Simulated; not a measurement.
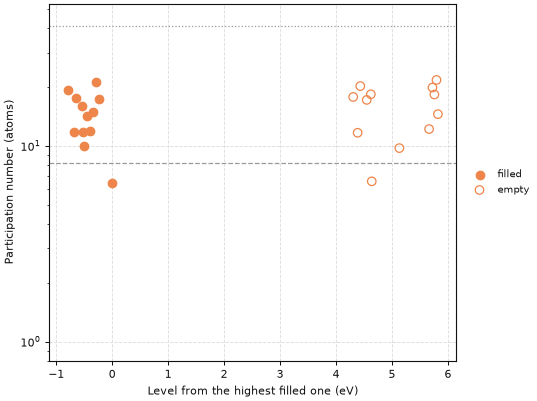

What does the plot show?

Levels near the gap of a 41-atom cell against the number of atoms over which each spreads (dotted: all atoms; dashed: a fifth of them). Host BaZrO₃. System: Ba8Zr8O25 (defect cell), 41 atoms in the cell. DFT, r2SCAN, PAW, plane waves, one k point, (0.25, 0.25, 0.25), 500 eV cutoff.

2 of the 24 levels shown spread over less than a fifth of the cell: 0.00 eV (filled, over about 6 atoms, mostly O) and 4.64 eV (empty, over about 7 atoms, mostly O). The lowest empty level lies 4.31 eV above the highest filled one.

One k point in a finite cell, so levels carry errors of tenths of an eV.

Run time: the r2SCAN single point behind this (41 atoms in its input) took 8.4 s of wall time on 8 threads of Intel Xeon 6975P-C. The host was shared with other jobs. The program was a development build.
